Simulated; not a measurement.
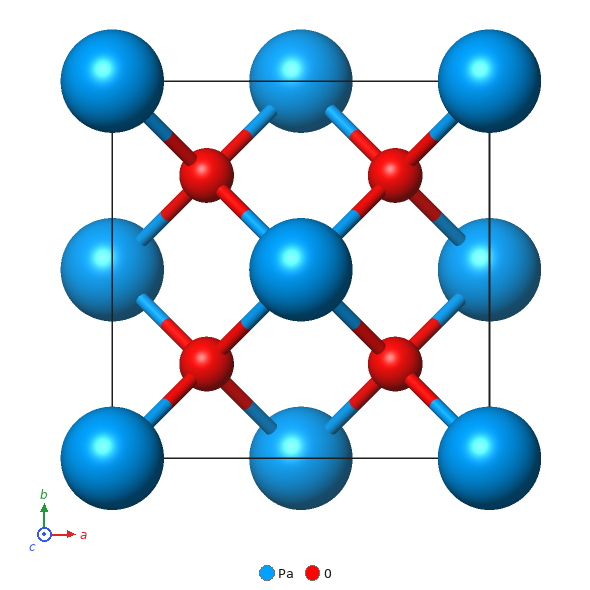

Drawn in the ball-and-stick manner and seen along the c axis. One conventional unit cell is framed, with atoms on its boundary repeated.

Cell dimensions are a = 5.402 Å, b = 5.402 Å, c = 5.402 Å, α = 90.00°, β = 90.00°, γ = 90.00°.

The composition is PaO2.

> Lattice type?

Face-centred cubic.

> Describe the environment of the O atoms.

Four Pa in a tetrahedral arrangement at about 2.3 Å.

> Does the bonding give isolated units, chains, sheets or a framework?

The bonds build a three-dimensional framework.

The initial geometry was a structure type known for this compound. The cell was then strained or its atoms displaced on purpose. An electronic-structure calculation with the program was run on it.

Run time: the PBEsol single point behind this (3 atoms in its input) took 3.8 s (wall time) on 4 threads (processor not recorded). The program was a development build.
